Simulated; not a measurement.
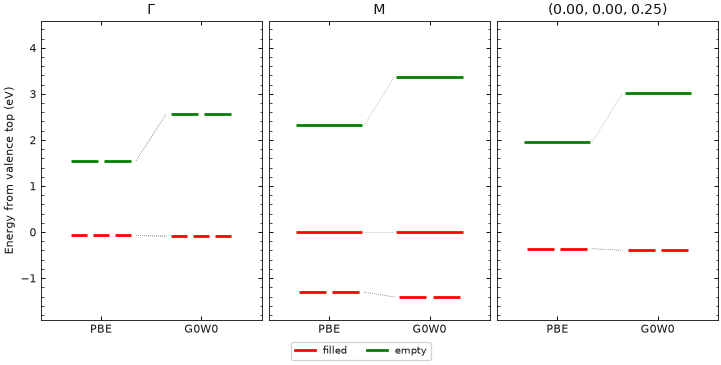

Levels at Γ, M and (0.00, 0.00, 0.25) in PBE and in G0W0, each set counted from its own valence top. Degenerate partners of corrected states are drawn at the same energy at named points, and can be missing at the others.

System: CsCl-type BaS, space group Pm-3m (No. 221), 2 atoms in the cell, relaxed with r2SCAN; cubic a = 3.834 Å. Starting point: PBE, built-in PAW set, no spin polarisation, no spin-orbit coupling, 4×4×4 k mesh, 420 eV cutoff, fixed occupations. Many-body step: G0W0 with empty bands 168, screening cutoff 120 eV and frequency treatment contour deformation.

> By how much does the gap open?

Over the k points that were corrected, the smallest gap goes from 1.55 eV in PBE (M to Γ) to 2.56 eV in G0W0 (M to Γ), a change of +1.01 eV (+65 %).

> Is the correction a rigid shift of the empty levels?

Counted from the valence top, the lowest empty level moves by +1.01 eV at Γ, +1.05 eV at M and +1.05 eV at (0.00, 0.00, 0.25); over the 6 points that were corrected the shifts run from +1.01 to +1.23 eV: a spread of 0.22 eV on a mean of 1.09 eV, so one scissor shift describes this level only roughly. Only two empty levels a point were corrected, so a higher one could drop under them. The top filled level also moves against the valence top, by −0.08 eV at (0.25, 0.25, 0.25).

> What are the quasiparticle weights at the band edges?

The quasiparticle weight (renormalisation factor) lies between 0.74 and 0.80 for the top filled and first empty levels.

| k point | PBE direct gap (eV) | G0W0 direct gap (eV) |
| --- | --- | --- |
| Γ | 1.63 | 2.65 |
| M | 2.32 | 3.37 |
| (0.00, 0.00, 0.25) | 2.33 | 3.41 |

Spin-orbit coupling is left out, which matters for Ba. The k mesh is thin for GW. The usual form of BaS is rocksalt. Bands, cutoffs and mesh are finite, so these values aren't at the basis limit.

Cost: the run behind this (2 atoms in its input) needed 27 s of wall time on 2 threads of Arm Neoverse N1, with a peak memory of 0.37 GiB. Launch command: `dft run input.yaml --threads 2 --pin off --max-ram 2211MiB --backend cpu --events-out ev --progress --plain --runs-dir out`. The host was shared, and the program was a development build.
